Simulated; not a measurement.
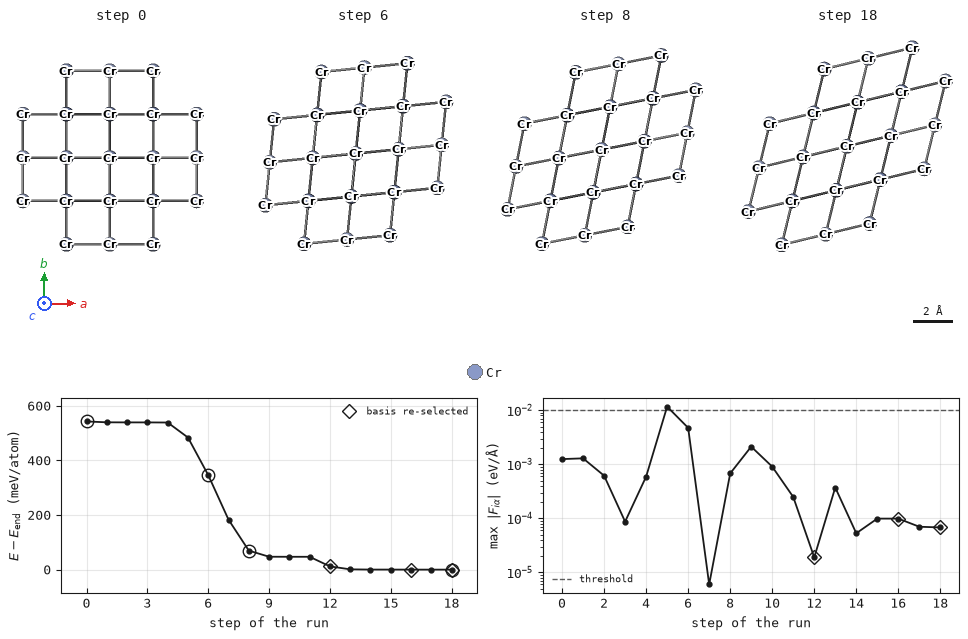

Frames of a relaxation of solid Cr (a generated structure, set up in I4_1/amd), marked on the history of the run. The picture is a ball-and-stick view of the conventional cell (2 times the calculation's cell), seen along the c axis. Lengths and directions refer to the drawn axes.

Phase: beta-Sn type.

Theory: DFT, PBE, plane waves (420 eV) with PAW, scalar-relativistic.

Input file:
```yaml
crystal:
  lattice:
    - [-2.2592229202, 2.2592229202, 1.2335357144]
    - [2.2592229202, -2.2592229202, 1.2335357144]
    - [2.2592229202, 2.2592229202, -1.2335357144]
  atoms:
    - { symbol: Cr, position: [0.0, 0.0, 0.0], spin: 1.5 }
    - { symbol: Cr, position: [0.75, 0.25, 0.5], spin: -1.5 }
hamiltonian:
  xc: pbe
  pseudopotentials:
    kind: paw
    paw:
      Cr: "pseudopotentials/Cr.paw"
basis:
  ecutwfc: 420
  fft_grid_basis: typed
kpoints:
  mp_grid: { grid: [14, 14, 10], shift: [0, 0, 0] }
magnetization:
  spin_polarized: true
scf:
  occupations: { method: fermi_dirac, width: 0.05 }
relax:
  max_steps: 60
  f_tol: 0.01
  cell: {}
```

Command:
```bash
dft run input.yaml --threads 2 --pin off --max-ram 6144MiB --backend cpu --events-out ev --progress --plain --runs-dir out
```

Question: What happens along the run?

Answer: No atom moves by more than 0.005 Å relative to the cell. The drawn cell changes as follows: a = b 4.518 → 4.708 Å (+4.2 %), c 2.467 → 2.389 Å (−3.2 %), γ 90.0° → 62.7°; the volume changes by −6.5 %. Some distances before and after: Cr1–Cr1 3.425 → 2.726 Å, Cr1–Cr2 2.342 → 2.429 Å, Cr1–Cr1 (another image) 2.467 → 2.389 Å. Among the angles between lasting bonds that change: Cr2–Cr1–Cr2 94.0° → 68.3°, Cr2–Cr1–Cr2 94.0° → 119.4°, Cr2–Cr1–Cr2 149.5° → 151.5°. The space group (tolerance 0.01 Å) goes from I4_1/amd (No. 141) to Fddd (No. 70). After 15 accepted moves (18 points after the start) the energy has fallen by 543 meV per atom. The largest force component goes from 0.0012 to under 0.0001 eV/Å. The pressure goes from −3.99 to 0.00 GPa. The SCF was repeated 3 times at an unchanged geometry on a basis and grid sized afresh for the cell, which shifted the energy by 35.1 meV per atom at most. The program noted that the starting moments weren't kept. Cost: 16 min on 2 threads of Intel(R) Xeon(R) Platinum 8259CL CPU @ 2.50GHz (Skylake/Cascade Lake), on a shared host, peak memory 0.94 GiB. Energy changes below include the shifts from bases selected anew. From step 0 to 6: volume −4.8 %, energy −197 meV per atom. From step 6 to 8: volume −3.5 %, energy −277 meV per atom. From step 8 to 18: volume +1.7 %, energy −69.7 meV per atom.
